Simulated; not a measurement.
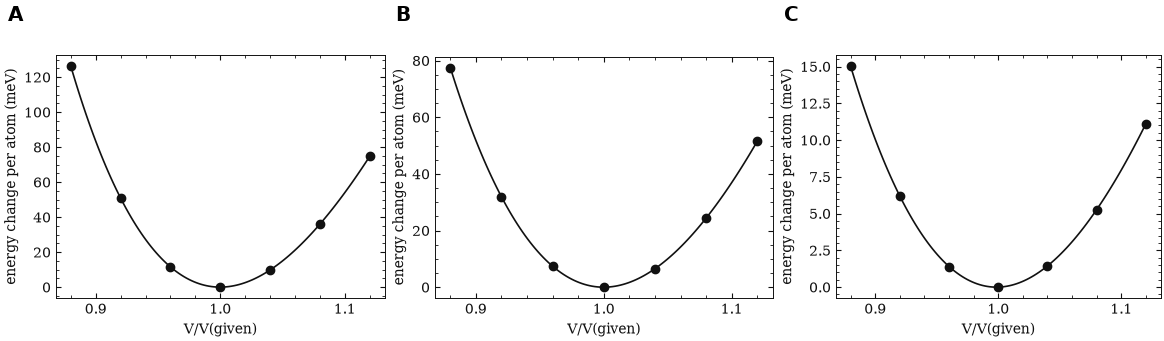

Each panel shows the energy change per atom against V/V(given) for one of these solids: Au, Fd-3m (No. 227), 26.4 Å³/atom; Li, P6_3/mmc (No. 194), 19.0 Å³/atom; Se, Fd-3m (No. 227), 29.3 Å³/atom.

Method: plane-wave DFT, scalar-relativistic PAW made under PBE with cores redone for the functional, no dispersion; the given relaxed cell is scaled uniformly, energy at zero smearing counts from the unscaled cell, pressure at the given Fermi-Dirac smearing is positive in compression. Level: LDA, no spin polarisation.

Q: Which panel belongs to which solid?

A: A is Au (energy change per atom from 0 meV to 126 meV, V0 26.37 Å³/atom, B0 80.6 GPa); B is Se (energy change per atom from 0.00 meV to 77.57 meV, V0 29.33 Å³/atom, B0 47.4 GPa); C is Li (energy change per atom from 0.00 meV to 15.01 meV, V0 18.95 Å³/atom, B0 15 GPa).

Time and hardware: 21 timed runs behind this (inputs of 2 to 4 atoms) took 0.88 to 1.9 s of wall time each (median 1.4 s), on 2 threads of various Arm Neoverse and Intel Xeon processors. The hosts were shared with other jobs. The program was a development build.
